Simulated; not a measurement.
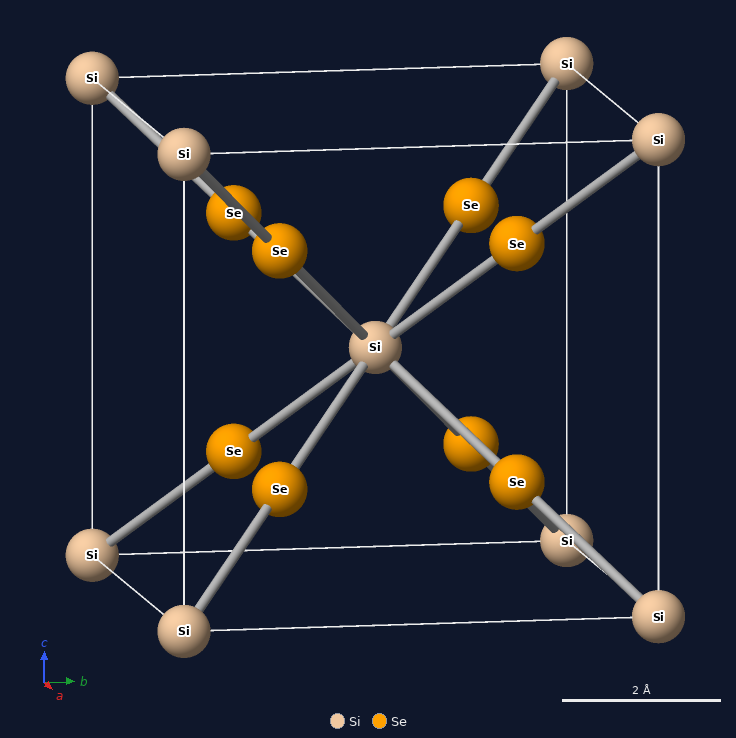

Ball-and-stick representation of a periodic structure, projected slightly off an axis. One conventional unit cell is framed, with atoms on its boundary repeated. Cell: a = 6.13 Å, b = 6.13 Å, c = 6.13 Å, α = 90.00°, β = 90.00°, γ = 90.00°.

The cell started as a structure type filled with these elements by a generator (whether the compound takes this form wasn't checked). Earlier steps of the study, as a rule a relaxation of our own, may have changed the cell and positions, so they can lie some per cent off the listed ones. A calculation with the program used it as input.

State composition, symmetry and coordination.

Formula: SiSe4. The lattice is body-centred cubic and the space group Im-3m (No. 229). Atoms per cell: 10 (2 Si, 8 Se). Taking every contact within bonding distance, one finds Si 8 and Se 2.

Setup: DFT PBE, scalar-relativistic, plane waves, PAW; wavefunction cutoff 420 eV, k-points about 0.14 Å⁻¹ apart, Gaussian smearing of 0.1 eV, no spin polarisation.

Predict the gap.

No gap: in this calculation bands cross the Fermi level.

List the Bader charges.

Si +0.75 e; Se -0.19 e.

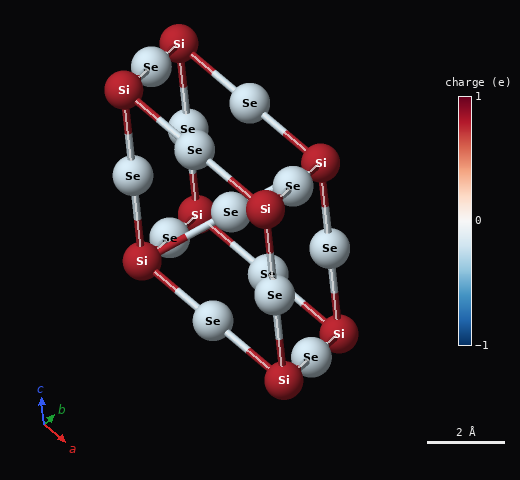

The atoms coloured by those charges. The run's cell of 5 atoms is drawn, so axes and origin can differ from the first picture.

Is the structure relaxed at this level of theory?

Yes. All forces vanish to within 0.01 eV/Å. The pressure is 0.0 GPa, close to zero.

Run time: the PBE single point behind this (5 atoms in its input) took 52 s of wall time on one thread of Intel Xeon at 2.7 GHz, with a peak memory of 0.57 GiB. The command was `dft run input.yaml --threads 1 --pin off --max-ram 2560MiB --backend cpu --events-out ev --progress --plain --runs-dir out`. The host was shared, so the time is rough. The program was a development build.
